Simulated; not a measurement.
# Photoemission of Si(111) with SiCl3 on 25 % of the top atoms and H on the rest

Aim: core-level components, unfolded bands and work function of Si(111) with SiCl3 on 25 % of the top atoms and H on the rest.

Calculated with an electronic-structure code; DFT, PBE, plane-wave PAW, scalar-relativistic; PAW set soft_1.

## (1) The starting structure

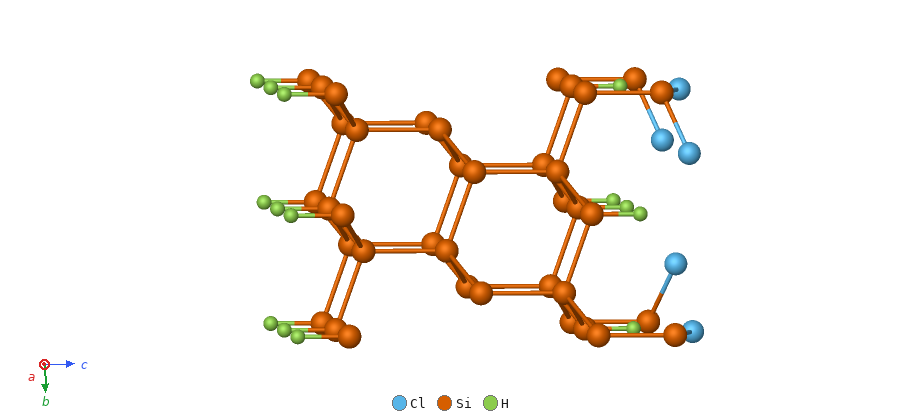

The starting structure, seen from the side, with the c axis across the page (chlorine blue, silicon orange, hydrogen green). Some periodic images of atoms are drawn too.

The cell holds 35 atoms: 3 Cl, 25 Si and 7 H. Its edges and angles: a = 7.679 Å, b = 7.679 Å, c = 25.368 Å, α = 90.0°, β = 90.0°, γ = 60.0°. It derives from Si. How the cell was made: terminated face; group: SiCl3; share of top atoms: 0.25; rest: H; oxygen in back bonds: 0; lower face: H. Regions: ad, 7 atoms (1 Si, 3 Cl and 3 H); L1, 4 atoms (4 Si); L2, 4 atoms (4 Si); L3, 4 atoms (4 Si); mid, 4 atoms (4 Si); rest, 12 atoms (8 Si and 4 H). Vacuum lies along c.

## (2) Relaxation

The cut or typed positions aren't at rest, and spectra shift with geometry, so the relaxation comes first. 12 atoms are held to stand for the bulk. A dipole correction cancels the field between unlike faces.

The input, input.yaml:

```yaml
crystal:
  lattice:
    - [7.6791796437, 0.0, 0.0]
    - [3.8395898218, 6.6503646517, 0.0]
    - [0.0, 0.0, 25.3684769138]
  atoms:
    - { symbol: Cl, position: [5.7425e-05, 0.251710412, 0.724066998] }
    - { symbol: Cl, position: [0.748232874, 5.6001e-05, 0.724066998] }
    - { symbol: Cl, position: [0.251711836, 0.748233586, 0.724066998] }
    - { symbol: Si, position: [0.0, 0.0, 0.697076808] }
    - { symbol: H, position: [0.5, 0.0, 0.665541608] }
    - { symbol: H, position: [0.0, 0.5, 0.665541608] }
    - { symbol: H, position: [0.5, 0.5, 0.665541608] }
    - { symbol: Si, position: [0.0, 0.0, 0.611537577] }
    - { symbol: Si, position: [0.5, 0.0, 0.611537577] }
    - { symbol: Si, position: [0.0, 0.5, 0.611537577] }
    - { symbol: Si, position: [0.5, 0.5, 0.611537577] }
    - { symbol: Si, position: [0.833333333, 0.333333333, 0.580642818] }
    - { symbol: Si, position: [0.333333333, 0.333333333, 0.580642818] }
    - { symbol: Si, position: [0.833333333, 0.833333333, 0.580642818] }
    - { symbol: Si, position: [0.333333333, 0.833333333, 0.580642818] }
    - { symbol: Si, position: [0.833333333, 0.333333333, 0.48795854] }
    - { symbol: Si, position: [0.333333333, 0.333333333, 0.48795854] }
    - { symbol: Si, position: [0.833333333, 0.833333333, 0.48795854] }
    - { symbol: Si, position: [0.333333333, 0.833333333, 0.48795854] }
    - { symbol: Si, position: [0.166666667, 0.166666667, 0.45706378] }
    - { symbol: Si, position: [0.666666667, 0.166666667, 0.45706378] }
    - { symbol: Si, position: [0.166666667, 0.666666667, 0.45706378] }
    - { symbol: Si, position: [0.666666667, 0.666666667, 0.45706378] }
    - { symbol: Si, position: [0.166666667, 0.166666667, 0.364379502] }
    - { symbol: Si, position: [0.666666667, 0.166666667, 0.364379502] }
    - { symbol: Si, position: [0.166666667, 0.666666667, 0.364379502] }
    - { symbol: Si, position: [0.666666667, 0.666666667, 0.364379502] }
    - { symbol: Si, position: [0.0, 0.0, 0.333484743] }
    - { symbol: Si, position: [0.5, 0.0, 0.333484743] }
    - { symbol: Si, position: [0.0, 0.5, 0.333484743] }
    - { symbol: Si, position: [0.5, 0.5, 0.333484743] }
    - { symbol: H, position: [0.0, 0.0, 0.275933002] }
    - { symbol: H, position: [0.5, 0.0, 0.275933002] }
    - { symbol: H, position: [0.0, 0.5, 0.275933002] }
    - { symbol: H, position: [0.5, 0.5, 0.275933002] }
kpoints:
  mp_grid: { grid: [3, 3, 1] }
scf:
  occupations: { method: fermi_dirac, width: 0.02 }
  n_extra_bands: 25
hamiltonian:
  xc: pbe
  pseudopotentials: { kind: paw, paw: { folder: soft_1 } }
output:
  forces: true
  write_potential: true
  volumetric_format: []
efield:
  axis: 3
  dipole_correction: true
relax:
  f_tol: 0.03
  max_steps: 70
  constraints: [{ sites: [23, 24, 25, 26, 27, 28, 29, 30, 31, 32, 33, 34] }]
```

Command:

```sh
> dft run input.yaml --threads 8 --pin off --max-ram 22528MiB --backend cpu --events-out ev --progress --plain --runs-dir out
```

Numbers of over 12 decimals in the logs are rounded to 6 here.

Output:

```text
Warning: the atoms were moved onto the symmetric positions of the space group found under crystal.symmetry.tolerance 1.0e-5 (fractional; no operation is sought that the atoms, as they stand in a round, miss by more than twice it, and no atom is moved by as much as it), and the run uses the moved positions. Before a round's move an operation carried an atom to 1.81e-5 Å from where it should land, the largest such dist [...]
scf.n_extra_bands = 25 over 64 filled bands (N_el = 128.0): the run solves 89 bands
Engine: dft, x86_64-unknown-linux-gnu
Pseudopotentials: kind: paw
Pseudopotential: Cl, paw, valence charge 7, recommended cutoff 420 eV (normal), soft_1/Cl.paw
Pseudopotential: Si, paw, valence charge 4, recommended cutoff 420 eV (normal), soft_1/Si.paw
Pseudopotential: H, paw, valence charge 1, recommended cutoff 420 eV (normal), soft_1/H.paw
Functional definition: PBE
  parameter kappa = 0.804
  parameter beta = 0.066725
  exchange = pbe_x(kappa = kappa, mu = beta*pi^2/3)
  correlation = pbe_c(beta = beta)
Crystal: 35 atoms, lattice volume = 1295.551 Å³
Basis set: ecut = 420 eV, 25279 PW (Γ), exchange–correlation on 108×108×360 points (8 copies of the dense FFT grid, shifted against one another)
Bands: 89, of which v1, the nominal top of the filled ones, is band 64 counted from 1 (63 counted from 0)
Symmetry: 3 space group operations
Space group: P3 (ITA 143), of the structure as read, at distance tolerance 1.1e-4 Å
k-points: 3 of 9 (time reversal used)
Non-local potential: Cl, projectors of the file, l = 0: 2, l = 1: 2, l = 2: 1
Non-local potential: Si, projectors of the file, l = 0: 2, l = 1: 2, l = 2: 1
Non-local potential: H, projectors of the file, l = 0: 2, l = 1: 1
PAW form: soft (Blöchl's): semilocal exchange-correlation on the pseudo side does not see the compensation charge
PAW one-centre angular grid: Cl, 110 points (default); XC on 64 Gauss nodes
PAW one-centre angular grid: Si, 110 points (default); XC on 64 Gauss nodes
PAW one-centre angular grid: H, 110 points (default); XC on 64 Gauss nodes
Initial density: superposition of atomic densities (neutral atoms: chi_scale 0, normalization atom)
Initial wavefunctions: pseudopotential atomic-orbital guess
Functional: x = pbe(κ = 0.804, μ = 0.219515), c = pbe(β = 0.066725)
SCF iter   1: F=—  HF=-19252.798172 eV  |F-HF|=—  |Δ(HF+E_count)|=         —  Δρ=3.97e-2  dr2=1.82e1  ethr=3.10e-3  p=0.000 e·Å  D=2.14e-7 V/Å  ΔV_dip=-0.00 eV  dr2_dipole=4.00e-3  V_vac-E_F(+/−)=6.33/6.33 eV  ⟨swp⟩=9.0  Hψ=1707  notcnv=0  defer=13
efield: sawtooth ramp at fractional position 0.9500 (placed from the atoms, in the widest stretch of the axis that holds none; the zero of the levels goes with the place), width 0.1000; the density the first Hamiltonian is built on has a dipole p = 0.000 e·Å; the dipole correction subtracts the counter field D = 2.14e-7 V/Å, which shifts the + side's vacuum level by -0.00 eV against the − side's; the planar-averaged density in the ramp window peaks in size at 2.8e-6 e/Å³
preconditioner: auto → Resta (q_TF=auto, 1.855 Å⁻¹)  ε∞=2.9  [insulator: Δε(μ)=1.442 eV  Ē_g=8.403 eV  σ=0.020 eV  W_gap=1.00  n_scr=134 (ndim 8)  ℏωp=11.6 eV  f_vac=0.454  D(μ)=0.00/eV (n_scr^D=0)  ε∞_Penn≈2.9  vacuum switching on, ρ_ref=5.1e-3 e/Å³]
SCF iter   2: F=—  HF=-19248.721851 eV  |F-HF|=—  |Δ(HF+E_count)|=    4.08e0  Δρ=1.97e-2  dr2=4.86e0  ethr=3.10e-3  p=0.020 e·Å  D=2.72e-3 V/Å  ΔV_dip=-0.07 eV  dr2_dipole=1.46e-8  V_vac-E_F(+/−)=5.58/5.65 eV  ⟨swp⟩=3.0  Hψ=490  notcnv=0  defer=54
SCF iter   3: F=—  HF=-19247.475676 eV  |F-HF|=—  |Δ(HF+E_count)|=    1.25e0  Δρ=2.22e-3  dr2=2.77e-1  ethr=3.10e-3  p=-0.060 e·Å  D=-8.44e-3 V/Å  ΔV_dip=0.21 eV  dr2_dipole=2.99e-4  V_vac-E_F(+/−)=4.40/4.18 eV  ⟨swp⟩=4.0  Hψ=402  notcnv=0  defer=54
SCF iter   4: F=—  HF=-19247.463310 eV  |F-HF|=—  |Δ(HF+E_count)|=   1.24e-2  Δρ=1.15e-3  dr2=3.17e-2  ethr=2.16e-4  p=-0.075 e·Å  D=-1.05e-2 V/Å  ΔV_dip=0.27 eV  dr2_dipole=3.71e-4  V_vac-E_F(+/−)=4.61/4.34 eV  ⟨swp⟩=5.0  Hψ=551  notcnv=0  defer=51
SCF iter   5: F=—  HF=-19247.472088 eV  |F-HF|=—  |Δ(HF+E_count)|=   8.78e-3  Δρ=3.83e-4  dr2=3.44e-3  ethr=2.48e-5  p=-0.105 e·Å  D=-1.47e-2 V/Å  ΔV_dip=0.37 eV  dr2_dipole=4.97e-5  V_vac-E_F(+/−)=4.57/4.20 eV  ⟨swp⟩=3.3  Hψ=399  notcnv=0  defer=51
SCF iter   6: F=—  HF=-19247.472639 eV  |F-HF|=—  |Δ(HF+E_count)|=   5.52e-4  Δρ=9.99e-5  dr2=4.57e-4  ethr=2.69e-6  p=-0.104 e·Å  D=-1.45e-2 V/Å  ΔV_dip=0.37 eV  dr2_dipole=1.79e-4  V_vac-E_F(+/−)=4.55/4.18 eV  ⟨swp⟩=2.0  Hψ=448  notcnv=0  defer=51
SCF iter   7: F=—  HF=-19247.472772 eV  |F-HF|=—  |Δ(HF+E_count)|=   1.32e-4  Δρ=5.26e-5  dr2=3.78e-4  ethr=3.57e-7  p=-0.116 e·Å  D=-1.62e-2 V/Å  ΔV_dip=0.41 eV  dr2_dipole=1.73e-4  V_vac-E_F(+/−)=4.57/4.16 eV  ⟨swp⟩=2.0  Hψ=312  notcnv=0  defer=51
SCF iter   8: F=—  HF=-19247.472738 eV  |F-HF|=—  |Δ(HF+E_count)|=   3.36e-5  Δρ=2.30e-5  dr2=4.89e-5  ethr=2.95e-7  p=-0.113 e·Å  D=-1.57e-2 V/Å  ΔV_dip=0.40 eV  dr2_dipole=2.08e-5  V_vac-E_F(+/−)=4.56/4.16 eV  ⟨swp⟩=2.0  Hψ=246  notcnv=0  defer=51
SCF iter   9: F=-19247.472734 eV  HF=-19247.472737 eV  |F-HF|=3.61e-6  |Δ(HF+E_count)|=   7.78e-7  Δρ=7.70e-6  dr2=3.38e-6  ethr=1.76e-8  p=-0.112 e·Å  D=-1.56e-2 V/Å  ΔV_dip=0.40 eV  dr2_dipole=1.40e-6  V_vac-E_F(+/−)=4.56/4.17 eV  ⟨swp⟩=13.0  Hψ=2539  notcnv=0
SCF 1 converged in 9 iterations: F = -19247.472734 eV  dr2 = 3.38e-6
  Residual-converged pass: ⟨swp⟩=1.0  Hψ=279  notcnv=0  max |occ|·‖R‖ = 7.0e-9 eV (tolerance 1.0e-8 eV)  dr2=3.38e-6  dr2_onsite=7.58e-9  max |Δocc| = 2.9e-25
  greatest PAW one-centre occupation: 0.908 electrons in one spin orbital (limit 2), on the Cl atom at site 2 (counted from 0), in its partial waves of l = 0
relax step   1: F+E_penalty+E_count = -19247.47273369 eV  Δ(F+E_penalty+E_count) = +0.000e0 eV  max|allowed force component| = 2.889e0 eV/Å  Δτ_max = 0.0000 Å  (9 SCF iters, dr2 threshold 2.25e-5 eV, accepted)
Initial density: handed on by an earlier stage of this run
Initial wavefunctions: those handed on with the density
iter 1 solved again at ethr=2.10e-4 eV; its pass at ethr=3.10e-3 eV (dr2=2.69e-1 eV) is discarded
SCF iter   1: F=—  HF=-19248.324589 eV  |F-HF|=—  |Δ(HF+E_count)|=         —  Δρ=4.66e-3  dr2=2.70e-1  ethr=2.10e-4  p=-0.112 e·Å  D=-1.56e-2 V/Å  ΔV_dip=0.40 eV  dr2_dipole=1.50e-3  V_vac-E_F(+/−)=4.59/4.19 eV  ⟨swp⟩=3.7  Hψ=1049  notcnv=0  defer=46
[...]
SCF iter   6: F=—  HF=-19248.544945 eV  |F-HF|=—  |Δ(HF+E_count)|=   7.08e-7  Δρ=5.72e-6  dr2=9.79e-7  ethr=6.60e-9  p=-0.201 e·Å  D=-2.81e-2 V/Å  ΔV_dip=0.71 eV  dr2_dipole=6.35e-9  V_vac-E_F(+/−)=4.84/4.13 eV  ⟨swp⟩=2.3  Hψ=340  notcnv=0  defer=53
SCF iter   7: F=-19248.544945 eV  HF=-19248.544945 eV  |F-HF|=2.17e-8  |Δ(HF+E_count)|=   1.56e-7  Δρ=2.01e-6  dr2=8.44e-8  ethr=7.81e-11  p=-0.201 e·Å  D=-2.81e-2 V/Å  ΔV_dip=0.71 eV  dr2_dipole=7.10e-10  V_vac-E_F(+/−)=4.84/4.13 eV  ⟨swp⟩=10.0  Hψ=2141  notcnv=0
SCF 16 converged in 7 iterations: F = -19248.544945 eV  dr2 = 8.44e-8
relax step  16: F+E_penalty+E_count = -19248.54494480 eV  Δ(F+E_penalty+E_count) = -6.054e-3 eV  max|allowed force component| = 6.596e-3 eV/Å  Δτ_max = 0.0227 Å  (7 SCF iters, accepted)
NSCF: frozen V_eff on 3 k-points
the band table was solved once a step of the walk had ended and its energy, with any forces and stress, was formed, with the checks that follow a solve (1881 applications of the Hamiltonian). They found nothing against the state; the energy, forces and stress were not computed again (output.eigenvalues in the input reference)
WARN: The output density's exchange-correlation potential varies sharply where the density is thin. Do not read a vacuum level from v_tot or v_xc, or from such a field of the output density. On a cell that repeats whose density bears no net charge and no dipole along the vacuum's axis use v_es (v_loc + v_h of the components); under efield.dipole_correction with no amplitude use v_es + v_field, which holds any externa [...]
SCF converged after 7 iterations
Free energy (F): -19248.544945 eV
Harris-Foulkes:  -19248.544945 eV  (|F-HF|=2.17e-8)
Internal energy: -19248.544945 eV  (E = F + TS)
E sigma→0 (E₀):  -19248.544945 eV
Fermi energy:    0.424324 eV
Dipole field:    D = -0.028132 V/Å  (p = -0.201415 e·Å, saw-weighted, corrected)
Work function:   Φ+ = 4.8403 eV   Φ− = 4.1266 eV
Levels:          The Fermi level and band energies are counted from a zero that moves with the ramp; work functions are not
--- Per-component energies (eV) ---
  E_band       = -702.428738
  E_kinetic    = 1567.941998
  E_local      = -32031.653226  (includes V_loc(G=0)·N_el)
  E_nonlocal   = 667.401736
  E_hartree    = 15382.445358
  E_xc         = -1792.437416
  E_vxc        = -1618.197306  (∫ρ·V_xc dr)
  E_paw        = -14771.942848  (= ΣΔE_a)
  E_vpaw       = -54.855636  (= ΣTr[D̂ρ^β])
  E_aug_tail   = -0.005688  (compensation charges beyond the density's cutoff)
  E_efield     = 0.002833  (sawtooth field / dipole correction)
  E_vefield    = 2.071945  (∫n·V_field dr)
  E_ewald      = 11729.702309
  E_smearing   = -0.000000  (= −TS)
  E_closure    = 0.000000  (closes the sum)
  Σ components = -19248.544945   (vs F -19248.544945, Δ=0.00e0)
--- Forces (eV/Å), atoms counted from 1 ---
  atom   1  Cl    -0.00612262    -0.00143574    -0.00174628
  atom   2  Cl     0.00430469    -0.00458448    -0.00174628
  atom   3  Cl     0.00181792     0.00602021    -0.00174628
  atom   4  Si     0.00000000     0.00000000     0.00589504
  atom   5  H      0.00075991     0.00177554     0.00659594
  atom   6  H      0.00115771    -0.00154587     0.00659594
  atom   7  H     -0.00191762    -0.00022967     0.00659594
  atom   8  Si    -0.00000000    -0.00000000    -0.00624760
  atom   9  Si     0.00018457    -0.00046111    -0.00143832
  atom  10  Si    -0.00049162     0.00007071    -0.00143832
  atom  11  Si     0.00030705     0.00039040    -0.00143832
  atom  12  Si    -0.00016324    -0.00133808    -0.00395921
  atom  13  Si     0.00000000     0.00000000     0.00569528
  atom  14  Si     0.00124043     0.00052767    -0.00395921
  atom  15  Si    -0.00107719     0.00081041    -0.00395921
  atom  16  Si    -0.00102029     0.00100995     0.00030135
  atom  17  Si    -0.00000000    -0.00000000    -0.00084862
  atom  18  Si    -0.00036449    -0.00138857     0.00030135
  atom  19  Si     0.00138479     0.00037862     0.00030135
  atom  20  Si     0.00049542     0.00067414    -0.00030951
  atom  21  Si    -0.00083153     0.00009197    -0.00030951
  atom  22  Si     0.00033612    -0.00076611    -0.00030951
  atom  23  Si     0.00000000     0.00000000     0.00160631
  atom  24  Si     0.00699310     0.00414665    -0.09829099
  atom  25  Si    -0.00708766     0.00398288    -0.09829099
  atom  26  Si     0.00009456    -0.00812953    -0.09829099
  atom  27  Si    -0.00000000    -0.00000000    -0.00542363
  atom  28  Si     0.00000000     0.00000000     0.85232010
  atom  29  Si    -0.00001268     0.01047784     0.84669631
  atom  30  Si     0.00908041    -0.00522794     0.84669631
  atom  31  Si    -0.00906773    -0.00524990     0.84669631
  atom  32  H     -0.00000000     0.00000000    -0.77309305
  atom  33  H     -0.00000364    -0.00558330    -0.77447149
  atom  34  H     -0.00483346     0.00279480    -0.77447149
  atom  35  H      0.00483710     0.00278850    -0.77447149
  max |Σ_I F_I| component: 3.72e-5 eV/Å
--- Band table (eV) ---
  k-point 0: bands = [... 60 lower, -0.5857, -0.5857, -0.1404, -0.1404, 0.9969, 0.9969, 0.9976, 1.5117, ... 21 higher]
  k-point 1: bands = [... 60 lower, -1.2859, -1.1796, -1.0825, -0.5394, 1.1369, 1.7593, 1.8096, 1.8175, ... 21 higher]
  k-point 2: bands = [... 60 lower, -2.0474, -1.2926, -1.2638, -1.2299, 2.2107, 2.2512, 2.2523, 2.4387, ... 21 higher]
--- Relaxed structure (16 steps of the walk, 14 accepted, 0 SCFs on fresh bases) ---
  F+E_penalty+E_count = -19248.54494480 eV   max|allowed force component| = 6.596e-3 eV/Å
  atoms:
    - { symbol: Cl, position: [0.145220, 0.141683, 0.739177] }
    - { symbol: Cl, position: [0.713097, 0.145220, 0.739177] }
    - { symbol: Cl, position: [0.141683, 0.713097, 0.739177] }
    - { symbol: Si, position: [3.404472184914922e-17, -1.700100712136998e-17, 0.708231] }
    - { symbol: H, position: [0.503968, -0.00753068, 0.670946] }
    - { symbol: H, position: [-0.00753068, 0.503563, 0.670946] }
    - { symbol: H, position: [0.503563, 0.503968, 0.670946] }
    - { symbol: Si, position: [2.996576185219689e-17, -1.4961527122880545e-17, 0.614351] }
    - { symbol: Si, position: [0.500529, -0.000909863, 0.612033] }
    - { symbol: Si, position: [-0.000909863, 0.500381, 0.612033] }
    - { symbol: Si, position: [0.500381, 0.500529, 0.612033] }
    - { symbol: Si, position: [0.833506, 0.332880, 0.581988] }
    - { symbol: Si, position: [0.333333, 0.333333, 0.582356] }
    - { symbol: Si, position: [0.833614, 0.833506, 0.581988] }
    - { symbol: Si, position: [0.332880, 0.833614, 0.581988] }
    - { symbol: Si, position: [0.834093, 0.331852, 0.488858] }
    - { symbol: Si, position: [0.333333, 0.333333, 0.489188] }
    - { symbol: Si, position: [0.834055, 0.834093, 0.488858] }
    - { symbol: Si, position: [0.331852, 0.834055, 0.488858] }
    - { symbol: Si, position: [0.166920, 0.166875, 0.457312] }
    - { symbol: Si, position: [0.666205, 0.166920, 0.457312] }
    - { symbol: Si, position: [0.166875, 0.666205, 0.457312] }
    - { symbol: Si, position: [0.666667, 0.666667, 0.457852] }
    - { symbol: Si, position: [0.166667, 0.166667, 0.364380] }
    - { symbol: Si, position: [0.666667, 0.166667, 0.364380] }
    - { symbol: Si, position: [0.166667, 0.666667, 0.364380] }
    - { symbol: Si, position: [0.666667, 0.666667, 0.364380] }
    - { symbol: Si, position: [2.8590008947792806e-17, -1.4273650670674027e-17, 0.333484743] }
    - { symbol: Si, position: [0.500000, -1.4273650670674027e-17, 0.333484743] }
    - { symbol: Si, position: [0.0, 0.500000, 0.333484743] }
    - { symbol: Si, position: [0.500000, 0.500000, 0.333484743] }
    - { symbol: H, position: [2.8590008947792806e-17, -1.4273650670674027e-17, 0.275933] }
    - { symbol: H, position: [0.500000, -1.4273650670674027e-17, 0.275933] }
    - { symbol: H, position: [0.0, 0.500000, 0.275933] }
    - { symbol: H, position: [0.500000, 0.500000, 0.275933] }
```

Run time: 61 s. Hardware: 8 threads of AMD EPYC 7B13 (Zen 3), shared host; peak memory 2 GiB.

Relaxation path:

```
step  energy less that of the first step (eV)  largest force component (eV/Å)
   1                                   0.0000                          2.8890
   2                                  -0.7822                          1.0305
   3                                  -0.9718                          0.5304
   4                                  -0.9672                          0.8214
   5                                  -0.9955                          0.0351
   6                                  -0.9963                          0.0134
   7                                  -0.9967                          0.0294
   8                                  -1.0002                          0.0801
   9                                  -1.0037                          0.3085
  10                                  -1.0130                          0.4161
  11                                  -1.0493                          0.0574
  12                                  -1.0493                          0.0577
  13                                  -1.0649                          0.0369
  14                                  -1.0662                          0.2220
  15                                  -1.0547                          0.2439
  16                                  -1.0722                          0.0066
```

Relaxation steps 4, 15 were tried and not accepted.

Forces are held to the 3 operations that the run works with; a distortion that breaks them can't arise in this run.

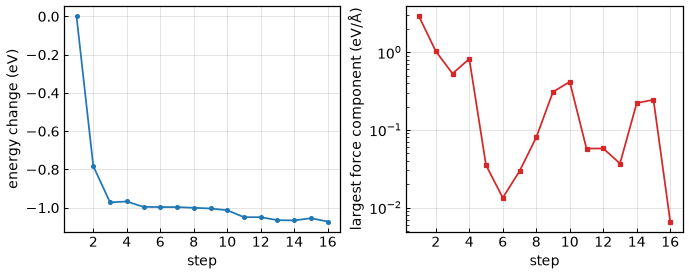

Energy and largest force along the relaxation.

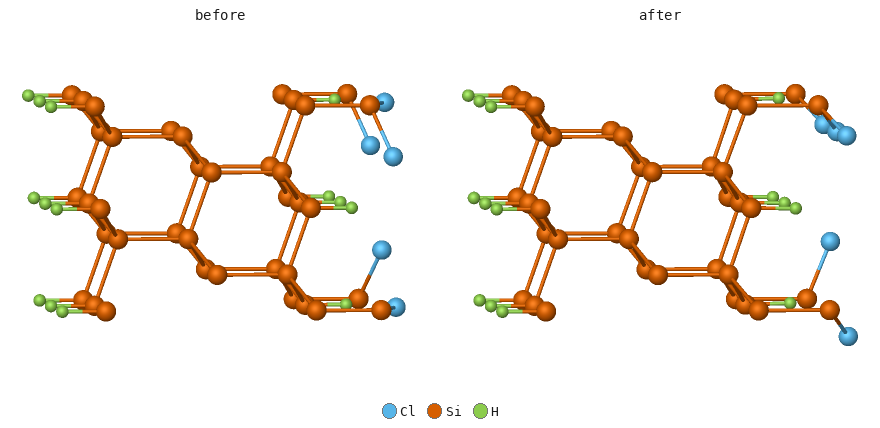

Before and after, at one scale.

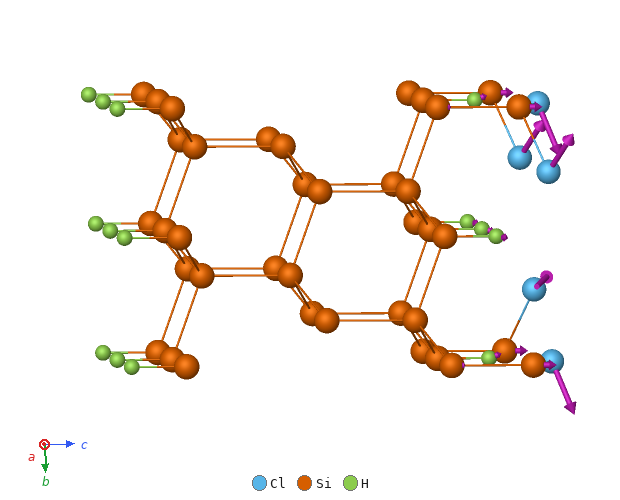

Displacements in the relaxation, exaggerated; the longest in the cell stands for 1.08 Å. Some periodic images of atoms are drawn too.

The atoms that moved most (Å):

```
atom      dx      dy     dz  length
 Cl3  -0.980  -0.234  0.383   1.078
 Cl2   0.288   0.965  0.383   1.078
 Cl1   0.692  -0.732  0.383   1.078
 Si4   0.000   0.000  0.283   0.283
  H5   0.002  -0.050  0.137   0.146
  H7   0.043   0.026  0.137   0.146
  H6  -0.044   0.024  0.137   0.146
 Si8   0.000   0.000  0.071   0.071
```

This step gave:

* free energy: -19248.5449 eV
* Fermi energy: 0.4243 eV
* symmetry operations: 3
* gap on the k-mesh: 1.137 eV
* ionisation potential, upper face: 5.405 eV
* upper vacuum level less the lowest empty level (Kohn–Sham affinity): 4.268 eV
* ionisation potential, lower face: 4.692 eV

The relaxation ends 31 meV an atom lower, with a largest force component of 0.0066 eV/Å on the free atoms.

(Continued in part 2 of 3.)

[Logs are printed without paths, hosts, clocks, repeated set-up lines and the standing remarks that a program may print on its own settings, such as how far it seeks lower states.]

[Hosts, paths, dates, database ids (printed as entryN), source tags and the programs' standing remarks are cut or masked in the printed files.]

[Maps of the electrostatic potential energy from the program leave out the sawtooth potential of an applied field or a dipole correction, so their vacuum need not be flat; work functions include it.]
